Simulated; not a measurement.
# LaN: how the settings move a single-point run, part 2 of 2

Question: which choices in the input matter for LaN?

Reference level DFT, PBE, plane waves, PAW. Earlier steps stand in the parts before.

## 6. Variant: occupations.method gaussian, occupations.width 0.001

input.yaml

```yaml
crystal:
  lattice:
    - [0.0, 2.6527572768, 2.6527572768]
    - [2.6527572768, 0.0, 2.6527572768]
    - [2.6527572768, 2.6527572768, 0.0]
  atoms:
    - { symbol: La, position: [0.0, 0.0, 0.0] }
    - { symbol: "N", position: [0.5, 0.5, 0.5] }
kpoints:
  mp_grid: { grid: [6, 6, 6] }
hamiltonian:
  xc: pbe
scf:
  occupations: { method: gaussian, width: 0.001 }
  n_extra_bands: 4
output:
  forces: true
  stress: true
  eigenvalues: true
```

Command:

```sh
$ dft run input.yaml --threads 4 --pin off --max-ram 3686MiB --backend cpu --events-out ev --progress --plain --runs-dir out
```

What it wrote:

```text
Warning: RAYON_NUM_THREADS=4 ignored (pool sized by the plan → 4); use --threads N
scf.n_extra_bands = 4 over 8 filled bands (N_el = 16.0): the run solves 12 bands
Engine: dft, x86_64-unknown-linux-gnu
Pseudopotentials: kind: paw
Pseudopotential: La, paw, valence charge 11, recommended cutoff 420 eV (normal), La.paw
Pseudopotential: N, paw, valence charge 5, recommended cutoff 420 eV (normal), N.paw
Functional definition: PBE
  parameter kappa = 0.804
  parameter beta = 0.06672455060314922
  exchange = pbe_x(kappa = kappa, mu = beta*pi^2/3)
  correlation = pbe_c(beta = beta)
Crystal: 2 atoms, lattice volume = 37.336 Å³
Basis set: ecut = 420 eV, 725 PW (Γ), exchange–correlation on 54×54×54 points (8 copies of the dense FFT grid, shifted against one another)
Bands: 12, of which v1, the nominal top of the filled ones, is band 8 counted from 1 (7 counted from 0)
Symmetry: 48 space group operations
Space group: Fm-3m (ITA 225), of the structure as read, at distance tolerance 3.3e-5 Å
k-points: 16 of 216
Non-local potential: La, projectors of the file, l = 0: 3, l = 1: 2, l = 2: 2, l = 3: 3
Non-local potential: N, projectors of the file, l = 0: 2, l = 1: 2, l = 2: 1
PAW form: soft (Blöchl's): semilocal exchange-correlation on the pseudo side does not see the compensation charge
PAW one-centre angular grid: La, 590 points (default); XC on 64 Gauss nodes
PAW one-centre angular grid: N, 110 points (default); XC on 64 Gauss nodes
Initial density: superposition of atomic densities (neutral atoms: chi_scale 0, normalization atom), corrected by the library's trained network
Initial wavefunctions: pseudopotential atomic-orbital guess
Functional: x = pbe(κ = 0.804, μ = 0.2195149727645171), c = pbe(β = 0.06672455060314922)
SCF iter   1: F=—  HF=-6636.645094 eV  |F-HF|=—  |Δ(HF+E_count)|=         —  Δρ=7.12e-4  dr2=8.44e-5  ethr=1.77e-3  ⟨swp⟩=4.1  Hψ=907  notcnv=0
preconditioner: auto → none  [insulator: Δε(μ)=0.037 eV  Ē_g=11.772 eV  σ=0.001 eV  W_gap=1.00  n_scr=14 (ndim 8)  ℏωp=22.7 eV  f_vac=0.000  D(μ)=0.00/eV (n_scr^D=0)  ε∞_Penn≈4.7]
SCF iter   2: F=—  HF=-6636.645061 eV  |F-HF|=—  |Δ(HF+E_count)|=   3.35e-5  Δρ=5.52e-4  dr2=1.10e-4  ethr=5.28e-7  ⟨swp⟩=3.4  Hψ=599  notcnv=0
SCF iter   3: F=—  HF=-6636.645082 eV  |F-HF|=—  |Δ(HF+E_count)|=   2.08e-5  Δρ=3.18e-4  dr2=2.87e-5  ethr=5.28e-7  ⟨swp⟩=2.2  Hψ=323  notcnv=0
SCF iter   4: F=—  HF=-6636.645110 eV  |F-HF|=—  |Δ(HF+E_count)|=   2.79e-5  Δρ=1.26e-4  dr2=4.90e-6  ethr=1.79e-7  ⟨swp⟩=2.2  Hψ=308  notcnv=0
SCF iter   5: F=—  HF=-6636.645114 eV  |F-HF|=—  |Δ(HF+E_count)|=   4.58e-6  Δρ=3.26e-5  dr2=2.56e-7  ethr=3.06e-8  ⟨swp⟩=2.0  Hψ=304  notcnv=0
SCF iter   6: F=-6636.645114 eV  HF=-6636.645114 eV  |F-HF|=1.08e-9  |Δ(HF+E_count)|=   3.33e-7  Δρ=6.72e-6  dr2=8.31e-9  ethr=6.25e-10  ⟨swp⟩=5.0  Hψ=915  notcnv=0
SCF 1 converged in 6 iterations: F = -6636.645114 eV  dr2 = 8.31e-9
SCF converged after 6 iterations
Free energy (F): -6636.645114 eV
Harris-Foulkes:  -6636.645114 eV  (|F-HF|=1.08e-9)
Internal energy: -6636.645114 eV  (E = F + TS)
E sigma→0 (E₀):  -6636.645114 eV
Fermi energy:    11.623470 eV
--- Per-component energies (eV) ---
  E_band       = 3.840620
  E_kinetic    = 320.646791
  E_local      = -417.493759  (includes V_loc(G=0)·N_el)
  E_nonlocal   = 141.678544
  E_hartree    = 133.064392
  E_xc         = -199.989892
  E_vxc        = -224.611224  (∫ρ·V_xc dr)
  E_paw        = -5543.489181  (= ΣΔE_a)
  E_vpaw       = -82.509199  (= ΣTr[D̂ρ^β])
  E_aug_tail   = 0.000089  (compensation charges beyond the density's cutoff)
  E_ewald      = -1071.062099
  E_smearing   = -0.000000  (= −TS)
  E_closure    = -0.000000  (closes the sum)
  Σ components = -6636.645114   (vs F -6636.645114, Δ=0.00e0)
--- Forces (eV/Å), atoms counted from 1 ---
  atom   1  La    -0.00000000     0.00000000     0.00000000
  atom   2  N      0.00000000    -0.00000000     0.00000000
  max |Σ_I F_I| component: 1.26e-29 eV/Å
--- Stress (GPa, compression-positive) ---
       -0.078843       0.000000      -0.000000
       -0.000000      -0.078843      -0.000000
       -0.000000      -0.000000      -0.078843
  P = ⅓ Tr σ = -0.0788 GPa (-0.788 kbar)
--- Band table (eV; the first three rows and the last of 16) ---
  k-point 0: bands = ["-19.6027", "-2.6472", "-2.6472", "-2.6472", "-0.2675", "11.1832", "11.1832", "11.1832", "14.4145", "14.4145", "14.4145", "14.6113"]
  k-point 1: bands = ["-19.5473", "-3.4091", "-2.6809", "-2.6809", "0.4104", "10.3285", "10.6787", "10.6787", "13.9081", "14.7028", "14.7028", "15.3418"]
  k-point 2: bands = ["-19.4334", "-4.4270", "-2.7466", "-2.7466", "1.2526", "9.0893", "9.9051", "9.9051", "14.3150", "15.0485", "15.0485", "15.6061"]
  k-point 15: bands = ["-19.3035", "-3.8753", "-3.5365", "-3.4435", "0.2528", "10.1764", "11.0859", "11.3909", "13.1511", "14.9109", "15.3178", "15.4050"]
```

It took 1.1 s on 4 threads of an x86-64 CPU, shared host; peak memory 0.33 GiB.

Changing the smearing hardly moves the energy: 0.0 meV/atom.

## 7. Variant: occupations.method gaussian, occupations.width 0.5

input.yaml

```yaml
crystal:
  lattice:
    - [0.0, 2.6527572768, 2.6527572768]
    - [2.6527572768, 0.0, 2.6527572768]
    - [2.6527572768, 2.6527572768, 0.0]
  atoms:
    - { symbol: La, position: [0.0, 0.0, 0.0] }
    - { symbol: "N", position: [0.5, 0.5, 0.5] }
kpoints:
  mp_grid: { grid: [6, 6, 6] }
hamiltonian:
  xc: pbe
scf:
  occupations: { method: gaussian, width: 0.5 }
  n_extra_bands: 4
output:
  forces: true
  stress: true
  eigenvalues: true
```

Command:

```sh
$ dft run input.yaml --threads 4 --pin off --max-ram 3686MiB --backend cpu --events-out ev --progress --plain --runs-dir out
```

What it wrote:

```text
Warning: RAYON_NUM_THREADS=4 ignored (pool sized by the plan → 4); use --threads N
scf.n_extra_bands = 4 over 8 filled bands (N_el = 16.0): the run solves 12 bands
[... 9 set-up lines as earlier in the session ...]
Crystal: 2 atoms, lattice volume = 37.336 Å³
Basis set: ecut = 420 eV, 725 PW (Γ), exchange–correlation on 54×54×54 points (8 copies of the dense FFT grid, shifted against one another)
Bands: 12, of which v1, the nominal top of the filled ones, is band 8 counted from 1 (7 counted from 0)
[... 2 set-up lines as earlier in the session ...]
k-points: 16 of 216
[... 8 set-up lines as earlier in the session ...]
SCF iter   1: F=—  HF=-6636.663991 eV  |F-HF|=—  |Δ(HF+E_count)|=         —  Δρ=7.93e-4  dr2=1.79e-4  ethr=1.77e-3  ⟨swp⟩=3.1  Hψ=769  notcnv=0
preconditioner: auto → Kerker (q_TF=auto, 2.369 Å⁻¹)  [metal: Δε(μ)=0.388 eV  Ē_g=11.766 eV  σ=0.500 eV  W_gap=0.42  n_scr=14 (ndim 8)  ℏωp=22.7 eV  f_vac=0.000  D(μ)=0.35/eV (n_scr^D=0)]
SCF iter   2: F=—  HF=-6636.664009 eV  |F-HF|=—  |Δ(HF+E_count)|=   1.77e-5  Δρ=4.26e-4  dr2=1.99e-5  ethr=1.12e-6  ⟨swp⟩=2.2  Hψ=455  notcnv=0
SCF iter   3: F=—  HF=-6636.664054 eV  |F-HF|=—  |Δ(HF+E_count)|=   4.52e-5  Δρ=2.10e-4  dr2=7.01e-6  ethr=1.24e-7  ⟨swp⟩=2.0  Hψ=250  notcnv=0
SCF iter   4: F=—  HF=-6636.664077 eV  |F-HF|=—  |Δ(HF+E_count)|=   2.30e-5  Δρ=2.69e-5  dr2=1.21e-7  ethr=4.38e-8  ⟨swp⟩=2.1  Hψ=307  notcnv=0
iter 5 did not close the SCF: its close was put off for the readings that it lacked (scf_convergence_deferred on its scf_iter line)
SCF iter   5: F=-6636.664077 eV  HF=-6636.664077 eV  |F-HF|=1.19e-8  |Δ(HF+E_count)|=   2.09e-7  Δρ=9.43e-6  dr2=3.33e-8  ethr=7.54e-10  ⟨swp⟩=2.5  Hψ=315  notcnv=0
SCF iter   6: F=-6636.664077 eV  HF=-6636.664077 eV  |F-HF|=9.06e-10  |Δ(HF+E_count)|=   2.61e-8  Δρ=1.65e-6  dr2=6.07e-10  ethr=2.08e-10  ⟨swp⟩=2.2  Hψ=603  notcnv=0
SCF 1 converged in 6 iterations: F = -6636.664077 eV  dr2 = 6.07e-10
SCF converged after 6 iterations
Free energy (F): -6636.664077 eV
Harris-Foulkes:  -6636.664077 eV  (|F-HF|=9.06e-10)
Internal energy: -6636.620605 eV  (E = F + TS)
E sigma→0 (E₀):  -6636.642341 eV
Entropy (-TS):   -0.043472 eV (-21.736 meV/atom)
Fermi energy:    11.854154 eV
--- Per-component energies (eV) ---
  E_band       = 3.784277
  E_kinetic    = 320.645975
  E_local      = -417.390902  (includes V_loc(G=0)·N_el)
  E_nonlocal   = 141.656712
  E_hartree    = 132.977385
  E_xc         = -199.984311
  E_vxc        = -224.604315  (∫ρ·V_xc dr)
  E_paw        = -5543.463455  (= ΣΔE_a)
  E_vpaw       = -82.478164  (= ΣTr[D̂ρ^β])
  E_aug_tail   = 0.000089  (compensation charges beyond the density's cutoff)
  E_ewald      = -1071.062099
  E_smearing   = -0.043472  (= −TS)
  E_closure    = -0.000000  (closes the sum)
  Σ components = -6636.664077   (vs F -6636.664077, Δ=0.00e0)
--- Forces (eV/Å), atoms counted from 1 ---
  atom   1  La    -0.00000000    -0.00000000     0.00000000
  atom   2  N      0.00000000     0.00000000     0.00000000
  max |Σ_I F_I| component: 9.35e-30 eV/Å
--- Stress (GPa, compression-positive) ---
       -0.051144       0.000000       0.000000
        0.000000      -0.051144      -0.000000
        0.000000      -0.000000      -0.051144
  P = ⅓ Tr σ = -0.0511 GPa (-0.511 kbar)
--- Band table (eV; the first three rows and the last of 16) ---
  k-point 0: bands = ["-19.6022", "-2.6464", "-2.6464", "-2.6464", "-0.2813", "11.1716", "11.1716", "11.1716", "14.4146", "14.4146", "14.4146", "14.6101"]
  k-point 1: bands = ["-19.5468", "-3.4103", "-2.6801", "-2.6801", "0.3982", "10.3189", "10.6681", "10.6681", "13.9067", "14.7025", "14.7025", "15.3409"]
  k-point 2: bands = ["-19.4328", "-4.4290", "-2.7458", "-2.7458", "1.2406", "9.0816", "9.8954", "9.8954", "14.3129", "15.0474", "15.0474", "15.6047"]
  k-point 15: bands = ["-19.3029", "-3.8749", "-3.5377", "-3.4430", "0.2405", "10.1662", "11.0772", "11.3805", "13.1475", "14.9091", "15.3161", "15.4033"]
```

Wall time 0.96 s (4 threads of an x86-64 CPU, shared host); peak memory 0.33 GiB.

Changing the smearing moves the energy by +1.4 meV/atom (σ→0 values).

## 8. Changed: ecutwfc 500

input.yaml

```yaml
crystal:
  lattice:
    - [0.0, 2.6527572768, 2.6527572768]
    - [2.6527572768, 0.0, 2.6527572768]
    - [2.6527572768, 2.6527572768, 0.0]
  atoms:
    - { symbol: La, position: [0.0, 0.0, 0.0] }
    - { symbol: "N", position: [0.5, 0.5, 0.5] }
kpoints:
  mp_grid: { grid: [6, 6, 6] }
hamiltonian:
  xc: pbe
scf:
  occupations: { method: fermi_dirac, width: 0.02 }
  n_extra_bands: 4
output:
  forces: true
  stress: true
  eigenvalues: true
basis:
  ecutwfc: 500
```

Command:

```sh
$ dft run input.yaml --threads 4 --pin off --max-ram 3686MiB --backend cpu --events-out ev --progress --plain --runs-dir out
```

What it wrote:

```text
Warning: RAYON_NUM_THREADS=4 ignored (pool sized by the plan → 4); use --threads N
scf.n_extra_bands = 4 over 8 filled bands (N_el = 16.0): the run solves 12 bands
[... 9 set-up lines as earlier in the session ...]
Crystal: 2 atoms, lattice volume = 37.336 Å³
Basis set: ecut = 500 eV, 941 PW (Γ), exchange–correlation on 60×60×60 points (8 copies of the dense FFT grid, shifted against one another)
Bands: 12, of which v1, the nominal top of the filled ones, is band 8 counted from 1 (7 counted from 0)
[... 2 set-up lines as earlier in the session ...]
k-points: 16 of 216
[... 8 set-up lines as earlier in the session ...]
SCF iter   1: F=—  HF=-6636.650166 eV  |F-HF|=—  |Δ(HF+E_count)|=         —  Δρ=1.21e-3  dr2=5.16e-4  ethr=1.77e-3  ⟨swp⟩=4.1  Hψ=909  notcnv=0
preconditioner: auto → Kerker (q_TF=auto, 2.369 Å⁻¹)  [metal: Δε(μ)=0.036 eV  Ē_g=11.773 eV  σ=0.020 eV  W_gap=0.42  n_scr=14 (ndim 8)  ℏωp=22.7 eV  f_vac=0.000  D(μ)=0.57/eV (n_scr^D=0)]
SCF iter   2: F=—  HF=-6636.650053 eV  |F-HF|=—  |Δ(HF+E_count)|=   1.13e-4  Δρ=6.12e-4  dr2=9.77e-5  ethr=3.23e-6  ⟨swp⟩=2.0  Hψ=445  notcnv=0
preconditioner: auto → none  [insulator: Δε(μ)=0.050 eV  Ē_g=11.765 eV  σ=0.020 eV  W_gap=0.55  n_scr=14 (ndim 8)  ℏωp=22.7 eV  f_vac=0.000  D(μ)=0.48/eV (n_scr^D=0)  ε∞_Penn≈4.7]
SCF iter   3: F=—  HF=-6636.650087 eV  |F-HF|=—  |Δ(HF+E_count)|=   3.40e-5  Δρ=3.12e-4  dr2=2.37e-5  ethr=6.11e-7  ⟨swp⟩=2.0  Hψ=286  notcnv=0
SCF iter   4: F=—  HF=-6636.650116 eV  |F-HF|=—  |Δ(HF+E_count)|=   2.93e-5  Δρ=1.07e-4  dr2=2.86e-6  ethr=1.48e-7  ⟨swp⟩=2.4  Hψ=274  notcnv=0
SCF iter   5: F=—  HF=-6636.650120 eV  |F-HF|=—  |Δ(HF+E_count)|=   3.70e-6  Δρ=2.19e-5  dr2=1.02e-7  ethr=1.79e-8  ⟨swp⟩=2.2  Hψ=262  notcnv=0
SCF iter   6: F=-6636.650120 eV  HF=-6636.650120 eV  |F-HF|=2.56e-10  |Δ(HF+E_count)|=   1.21e-7  Δρ=2.02e-6  dr2=9.96e-10  ethr=6.25e-10  ⟨swp⟩=5.0  Hψ=906  notcnv=0
SCF 1 converged in 6 iterations: F = -6636.650120 eV  dr2 = 9.96e-10
SCF converged after 6 iterations
Free energy (F): -6636.650120 eV
Harris-Foulkes:  -6636.650120 eV  (|F-HF|=2.56e-10)
Internal energy: -6636.649503 eV  (E = F + TS)
E sigma→0 (E₀):  -6636.649812 eV
Entropy (-TS):   -0.000617 eV (-0.308 meV/atom)
Fermi energy:    11.626779 eV
--- Per-component energies (eV) ---
  E_band       = 3.892659
  E_kinetic    = 320.577486
  E_local      = -417.577747  (includes V_loc(G=0)·N_el)
  E_nonlocal   = 141.789632
  E_hartree    = 133.119236
  E_xc         = -199.972485
  E_vxc        = -224.587720  (∫ρ·V_xc dr)
  E_paw        = -5543.523544  (= ΣΔE_a)
  E_vpaw       = -82.547365  (= ΣTr[D̂ρ^β])
  E_aug_tail   = 0.000017  (compensation charges beyond the density's cutoff)
  E_ewald      = -1071.062099
  E_smearing   = -0.000617  (= −TS)
  E_closure    = -0.000000  (closes the sum)
  Σ components = -6636.650120   (vs F -6636.650120, Δ=0.00e0)
--- Forces (eV/Å), atoms counted from 1 ---
  atom   1  La    -0.00000000     0.00000000     0.00000000
  atom   2  N      0.00000000    -0.00000000     0.00000000
  max |Σ_I F_I| component: 1.70e-29 eV/Å
--- Stress (GPa, compression-positive) ---
        0.090709      -0.000000       0.000000
        0.000000       0.090709      -0.000000
       -0.000000       0.000000       0.090709
  P = ⅓ Tr σ = 0.0907 GPa (0.907 kbar)
--- Band table (eV; the first three rows and the last of 16) ---
  k-point 0: bands = ["-19.6020", "-2.6467", "-2.6467", "-2.6467", "-0.2592", "11.1893", "11.1893", "11.1893", "14.4145", "14.4145", "14.4145", "14.6127"]
  k-point 1: bands = ["-19.5466", "-3.4077", "-2.6805", "-2.6805", "0.4179", "10.3334", "10.6842", "10.6842", "13.9090", "14.7033", "14.7033", "15.3430"]
  k-point 2: bands = ["-19.4327", "-4.4252", "-2.7462", "-2.7462", "1.2603", "9.0935", "9.9103", "9.9103", "14.3166", "15.0499", "15.0499", "15.6078"]
  k-point 15: bands = ["-19.3028", "-3.8749", "-3.5351", "-3.4430", "0.2605", "10.1817", "11.0907", "11.3966", "13.1531", "14.9125", "15.3195", "15.4067"]
```

Wall time 1.1 s (4 threads of an x86-64 CPU, shared host); peak memory 0.34 GiB.

Changing the cutoff moves the energy by -2.3 meV/atom. More plane waves (500 against 420 eV) lower the energy, so the reference carries about that much basis error.

## 9. Changing settings: xc pbesol

input.yaml

```yaml
crystal:
  lattice:
    - [0.0, 2.6527572768, 2.6527572768]
    - [2.6527572768, 0.0, 2.6527572768]
    - [2.6527572768, 2.6527572768, 0.0]
  atoms:
    - { symbol: La, position: [0.0, 0.0, 0.0] }
    - { symbol: "N", position: [0.5, 0.5, 0.5] }
kpoints:
  mp_grid: { grid: [6, 6, 6] }
hamiltonian:
  xc: pbesol
scf:
  occupations: { method: fermi_dirac, width: 0.02 }
  n_extra_bands: 4
output:
  forces: true
  stress: true
  eigenvalues: true
```

Command:

```sh
$ dft run input.yaml --threads 4 --pin off --max-ram 3686MiB --backend cpu --events-out ev --progress --plain --runs-dir out
```

What it wrote:

```text
Warning: RAYON_NUM_THREADS=4 ignored (pool sized by the plan → 4); use --threads N
scf.n_extra_bands = 4 over 8 filled bands (N_el = 16.0): the run solves 12 bands
[... 4 set-up lines as earlier in the session ...]
Functional definition: PBEsol
  exchange = pbesol_x
  correlation = pbesol_c
Crystal: 2 atoms, lattice volume = 37.336 Å³
Basis set: ecut = 420 eV, 725 PW (Γ), exchange–correlation on 54×54×54 points (8 copies of the dense FFT grid, shifted against one another)
Bands: 12, of which v1, the nominal top of the filled ones, is band 8 counted from 1 (7 counted from 0)
[... 2 set-up lines as earlier in the session ...]
k-points: 16 of 216
[... 3 set-up lines as earlier in the session ...]
PAW frozen core: La, regenerated for the run's functional, and the local potential with it (the file was generated under x = pbe(κ = 0.804, μ = 0.2195149727645171), c = pbe(β = 0.06672455060314922))
PAW frozen core: N, regenerated for the run's functional, and the local potential with it (the file was generated under x = pbe(κ = 0.804, μ = 0.2195149727645171), c = pbe(β = 0.06672455060314922))
[... 4 set-up lines as earlier in the session ...]
Functional: x = pbesol(κ = 0.804, μ = 0.12345679012345678), c = pbesol(β = 0.046)
SCF iter   1: F=—  HF=-6542.477163 eV  |F-HF|=—  |Δ(HF+E_count)|=         —  Δρ=1.34e-2  dr2=8.58e-2  ethr=1.77e-3  ⟨swp⟩=4.1  Hψ=905  notcnv=0
preconditioner: auto → none  [insulator: Δε(μ)=0.176 eV  Ē_g=11.659 eV  σ=0.020 eV  W_gap=0.97  n_scr=14 (ndim 8)  ℏωp=22.7 eV  f_vac=0.000  D(μ)=0.05/eV (n_scr^D=0)  ε∞_Penn≈4.8]
SCF iter   2: F=—  HF=-6542.494790 eV  |F-HF|=—  |Δ(HF+E_count)|=   1.76e-2  Δρ=1.96e-2  dr2=1.93e-1  ethr=5.36e-4  ⟨swp⟩=2.5  Hψ=462  notcnv=0  recentre
SCF iter   3: F=—  HF=-6542.461643 eV  |F-HF|=—  |Δ(HF+E_count)|=   3.31e-2  Δρ=1.39e-3  dr2=7.60e-4  ethr=5.36e-4  ⟨swp⟩=2.0  Hψ=320  notcnv=0
SCF iter   4: F=—  HF=-6542.461615 eV  |F-HF|=—  |Δ(HF+E_count)|=   2.80e-5  Δρ=8.59e-4  dr2=3.20e-4  ethr=4.75e-6  ⟨swp⟩=2.1  Hψ=382  notcnv=0
SCF iter   5: F=—  HF=-6542.461555 eV  |F-HF|=—  |Δ(HF+E_count)|=   6.02e-5  Δρ=2.10e-4  dr2=2.16e-5  ethr=2.00e-6  ⟨swp⟩=2.1  Hψ=301  notcnv=0
SCF iter   6: F=—  HF=-6542.461545 eV  |F-HF|=—  |Δ(HF+E_count)|=   9.71e-6  Δρ=3.86e-5  dr2=7.23e-7  ethr=1.35e-7  ⟨swp⟩=2.0  Hψ=244  notcnv=0
SCF iter   7: F=-6542.461545 eV  HF=-6542.461545 eV  |F-HF|=3.35e-9  |Δ(HF+E_count)|=   1.14e-7  Δρ=2.98e-6  dr2=3.98e-9  ethr=6.25e-10  ⟨swp⟩=4.6  Hψ=775  notcnv=0
SCF 1 converged in 7 iterations: F = -6542.461545 eV  dr2 = 3.98e-9
SCF converged after 7 iterations
Free energy (F): -6542.461545 eV
Harris-Foulkes:  -6542.461545 eV  (|F-HF|=3.35e-9)
Internal energy: -6542.461298 eV  (E = F + TS)
E sigma→0 (E₀):  -6542.461422 eV
Entropy (-TS):   -0.000247 eV (-0.123 meV/atom)
Fermi energy:    11.427936 eV
--- Per-component energies (eV) ---
  E_band       = 1.850595
  E_kinetic    = 319.539662
  E_local      = -417.343387  (includes V_loc(G=0)·N_el)
  E_nonlocal   = 143.308651
  E_hartree    = 131.847685
  E_xc         = -197.988883
  E_vxc        = -223.357755  (∫ρ·V_xc dr)
  E_paw        = -5450.960623  (= ΣΔE_a)
  E_vpaw       = -83.991238  (= ΣTr[D̂ρ^β])
  E_aug_tail   = 0.000086  (compensation charges beyond the density's cutoff)
  E_ewald      = -1071.062099
  E_core_change = 0.197608  (= ΣΔE_core)
  E_smearing   = -0.000247  (= −TS)
  E_closure    = -0.000000  (closes the sum)
  Σ components = -6542.461545   (vs F -6542.461545, Δ=0.00e0)
--- Forces (eV/Å), atoms counted from 1 ---
  atom   1  La    -0.00000000     0.00000000    -0.00000000
  atom   2  N      0.00000000    -0.00000000    -0.00000000
  max |Σ_I F_I| component: 1.60e-29 eV/Å
--- Stress (GPa, compression-positive) ---
       -4.107057       0.000000      -0.000000
        0.000000      -4.107057       0.000000
        0.000000      -0.000000      -4.107057
  P = ⅓ Tr σ = -4.1071 GPa (-41.071 kbar)
--- Band table (eV; the first three rows and the last of 16) ---
  k-point 0: bands = ["-19.7050", "-2.7295", "-2.7295", "-2.7295", "-0.3669", "11.0246", "11.0246", "11.0246", "14.2151", "14.2151", "14.2151", "14.4559"]
  k-point 1: bands = ["-19.6489", "-3.5062", "-2.7638", "-2.7638", "0.3265", "10.1450", "10.5128", "10.5128", "13.7137", "14.5192", "14.5192", "15.1964"]
  k-point 2: bands = ["-19.5335", "-4.5373", "-2.8308", "-2.8308", "1.1835", "8.8827", "9.7310", "9.7310", "14.1331", "14.8971", "14.8971", "15.4740"]
  k-point 15: bands = ["-19.4018", "-3.9829", "-3.6346", "-3.5423", "0.1711", "10.0021", "10.9104", "11.2279", "12.9512", "14.7508", "15.1770", "15.2676"]
```

Run time: 1.1 s. Hardware: 4 threads of an x86-64 CPU, shared host; peak memory 0.33 GiB.

A change of functional puts the total energy on another scale; the pressure goes from 0.1 to -4.1 GPa and the gap on the mesh goes from 0.05 to 0.12 eV. At this fixed cell a lower pressure means that this functional prefers a smaller volume than the reference.

## 10. All runs together

The summary covers parts 1 to 2.

```
                                                    run     ending        energy change  pressure (GPa)  gap (eV)  force (eV/Å)  cycles    time
                                              reference  converged                    0             0.1      0.05          0.00       6  0.93 s
                               1: symmetry.detect false  converged         0.0 meV/atom             0.1      0.05          0.00       6   2.5 s
      2: spin_polarized true, initial_magnetization 6.0  converged         0.0 meV/atom             0.1      0.05          0.00      13   1.9 s
3: occupations.method gaussian, occupations.width 0.001  converged   0.0 meV/atom (σ→0)            -0.1      0.04          0.00       6   1.1 s
  4: occupations.method gaussian, occupations.width 0.5  converged  +1.4 meV/atom (σ→0)            -0.1      0.03          0.00       6  0.96 s
                                         5: ecutwfc 500  converged        -2.3 meV/atom             0.1      0.05          0.00       6   1.1 s
                                           6: xc pbesol  converged       not comparable            -4.1      0.12          0.00       7   1.1 s
```

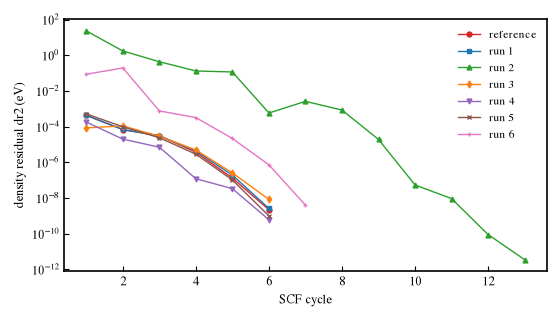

Residual by cycle in the longest SCF loop of each run; runs are numbered as in the table.

**Reading.** Of the variants the dearest is «symmetry.detect false» (2.5 s), the cheapest «occupations.method gaussian, occupations.width 0.5» (0.96 s), on a shared host.
